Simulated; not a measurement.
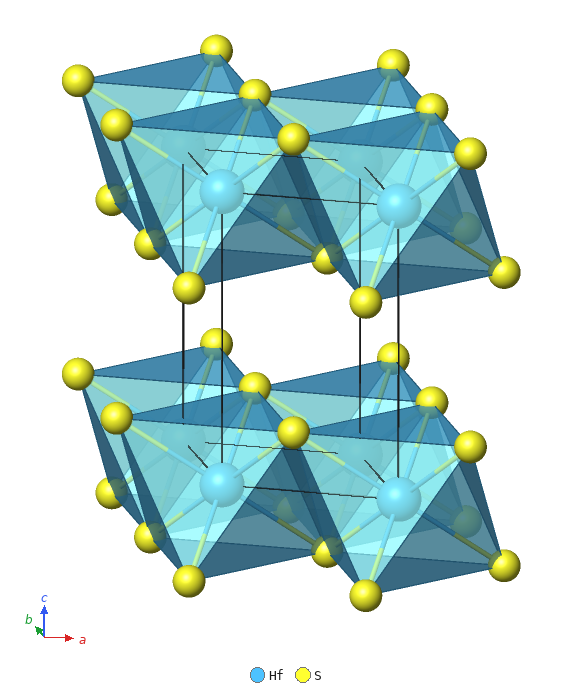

Polyhedral drawing of the structure, looking slightly off an axis. The unit cell is drawn as a box. Some neighbours outside the box are added.

HfS2, a = 3.630 Å, b = 3.647 Å, c = 5.878 Å, α = 90.00°, β = 90.00°, γ = 120.45°. Strictly the space group is P-1 (No. 2, within 0.01 Å). It is a distorted form of a primitive hexagonal structure, space group P-3m1 (No. 164) within 0.25 Å: cadmium iodide (CdI₂, 1T) type. Its origin is a structure type filled with these elements by a generator (whether the compound takes this form wasn't checked). The cell was then strained or its atoms displaced on purpose. An electronic-structure calculation with the program was run on it.

This one geometry was computed with an electronic-structure code (DFT, plane waves, PAW) at three levels of theory: r2SCAN, HSE06 and PBE.

How does the band gap change with the level of theory?

PBE: a gap of 1.01 eV, indirect; r2SCAN: a gap of 1.33 eV, indirect; HSE06: a gap of 1.83 eV, indirect.

Collect the results in a table.

| level | cutoff (eV) | k-mesh of the run's cell | gap (eV) | pressure (GPa) |
| --- | --- | --- | --- | --- |
| r2SCAN | 500 | 12×12×4 | 1.33 | 1.0 |
| HSE06 | 420 | 6×6×4 | 1.83 | 1.3 |
| PBE | 420 | 12×12×4 | 1.01 | 2.1 |

Gaps are taken on the k-mesh, the band path or extra points of each run.

Wall time of the runs with 3 atoms in the input: PBE single point, 7.7 s; r2SCAN single point, 18 s; HSE06 single point, 94 s. They ran on 4 threads (processor not recorded). Each time covers all that its run computed. The program was a development build.
